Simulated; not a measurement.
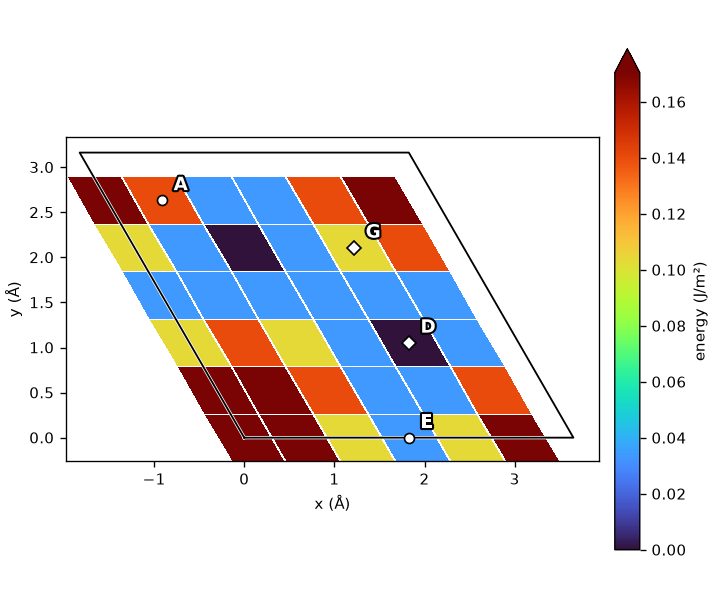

A bilayer of two BeSe sheets of the honeycomb type (4 atoms in the cell). The upper layer of a bilayer is slid over the lower one; relaxed at each slide: nothing; the origin of the map has Be3 above Be1; the distance between the facing planes is held at 3.46 Å. Places are given modulo a cell vector. The map is drawn in real space over the plane of the slide. The grid has 6 × 6 points; 7 points were computed and 29 follow by symmetry. Energies are in J/m², from the lowest grid point. At a held distance the lowest stacking need not be the one that binds best once the distance relaxes. Level of theory: DFT PBE+D3(BJ), scalar-relativistic, plane waves, PAW. Settings: cutoff 420 eV, k-mesh 9×9×1, gaussian smearing 0.05 eV, no spin polarisation.

In the figure: one coloured cell a grid point, the outline of one cell of the plane, one colour for all values above the top of the scale, lettered points.

**What kind of point is each of A, D, E, G: minimum, saddle, maximum or slope?**

A: on a slope; D: minimum; E: saddle point; G: on a slope. (In these two coordinates alone; a stationary point may lie a little off the grid point.)

**Rank the lettered points by energy, lowest first.**

D (0.000 J/m²), E (0.034 J/m²), G (0.103 J/m²), A (0.140 J/m²).

Time and hardware: the run behind this (4 atoms in its input) took 44 s of wall time on one thread of Intel Xeon 6975P-C (Granite Rapids). Launch command: `dft run input.yaml --threads 1 --pin off --max-ram 3072MiB --backend cpu --events-out ev --progress --plain --runs-dir out`. The host was shared, and the program was a development build.
